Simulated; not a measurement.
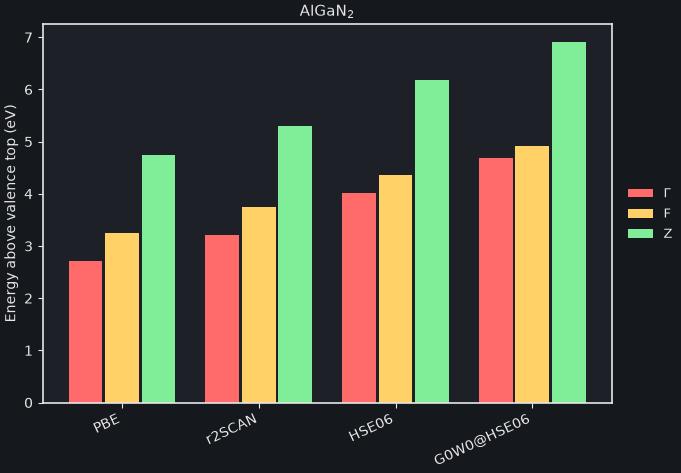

Lowest conduction level at each named k point, counted from the valence-band top at Γ, by several methods on one cell of AlGaN$_{2}$ (ordered alloy on zincblende lattice), space group R3m, 4 atoms in the primitive cell, relaxed with r2SCAN; a = 3.135 Å, c = 15.360 Å (hexagonal axes). All runs are without spin-orbit coupling and carry no moments. In reduced coordinates of the cell that was run, F is (0.5, 0.5, 0) and Z is (0.5, 0.5, 0.5). The cell is at 5 GPa in PBE.

| method | program | Γ (eV) | F (eV) | Z (eV) |
| --- | --- | --- | --- | --- |
| PBE | unnamed code | 2.71 | 3.24 | 4.74 |
| r2SCAN | unnamed code | 3.21 | 3.74 | 5.29 |
| HSE06 | unnamed code | 4.01 | 4.37 | 6.19 |
| G0W0@HSE06 | unnamed code | 4.69 | 4.92 | 6.90 |

Q: One method is left out: G0W0@r2SCAN. Predict its row. It was run as: r2SCAN, built-in PAW set, 6×6×6 k mesh, 500 eV cutoff, fixed occupations, G0W0 with empty bands 239, screening cutoff 180 eV and frequency treatment contour deformation.

A: It starts from r2SCAN, whose row gives 3.21 eV at Γ. G0W0@r2SCAN gives 4.36 eV at Γ, 4.60 eV at F and 6.56 eV at Z, which is +1.15 eV from r2SCAN at Γ.

Q: Does G0W0@r2SCAN shift these levels rigidly from r2SCAN?

A: The shifts are +1.15 eV at Γ, +0.86 eV at F and +1.27 eV at Z, and at points that aren't plotted +0.98 eV (L): over the named points that both runs hold, a spread of 0.41 eV on a mean of 1.07 eV, so one shift doesn't describe them.

Q: How do the methods rank at Γ?

A: From low to high: PBE 2.71, r2SCAN 3.21, HSE06 4.01, G0W0@r2SCAN 4.36, G0W0@HSE06 4.69 eV.

Settings. PBE: built-in PAW set, 10×10×10 k mesh, 420 eV cutoff, Fermi-Dirac smearing of 0.02 eV. r2SCAN: built-in PAW set, 10×10×10 k mesh, 500 eV cutoff, fixed occupations. HSE06: built-in PAW set, 6×6×6 k mesh, 420 eV cutoff, fixed occupations. G0W0@HSE06: HSE06, built-in PAW set, 6×6×6 k mesh, 420 eV cutoff, fixed occupations, G0W0 with empty bands 239, screening cutoff 180 eV and frequency treatment contour deformation.

These are five of the 11 methods that were run on this cell. The cell was built by a generator and needn't be a form met in nature. r2SCAN, HSE06, G0W0@r2SCAN and G0W0@HSE06: the PAW data sets were made with another functional. LDA, GGA and most meta-GGA functionals understate gaps. G0W0@r2SCAN and G0W0@HSE06: the filled d shell of Ga makes GW gaps converge slowly, so they lie under their value at the basis limit. G0W0@r2SCAN and G0W0@HSE06: the k mesh is thin for GW. HSE06: the k mesh is thin for exact exchange. In reduced coordinates of the cell that was run, L is (0.5, 0, 0). The GW values are at finite bands, cutoffs and mesh, short of the basis limit.

Timing: 5 timed runs behind this (inputs of 4 atoms) needed 8.4 s to 3.3 min of wall time each (median 2.2 min), on 2 threads of AMD EPYC 7R13 (Zen 3), where recorded, plus one NVIDIA H100 GPU for 2 of the runs. For example: PBE band structure, 8.4 s on 2 threads; r2SCAN single point, 13 s on 2 threads; HSE06 single point, 2.4 min on 2 threads. Each time covers all that its run computed. Some hosts were shared, and the program was a development build.
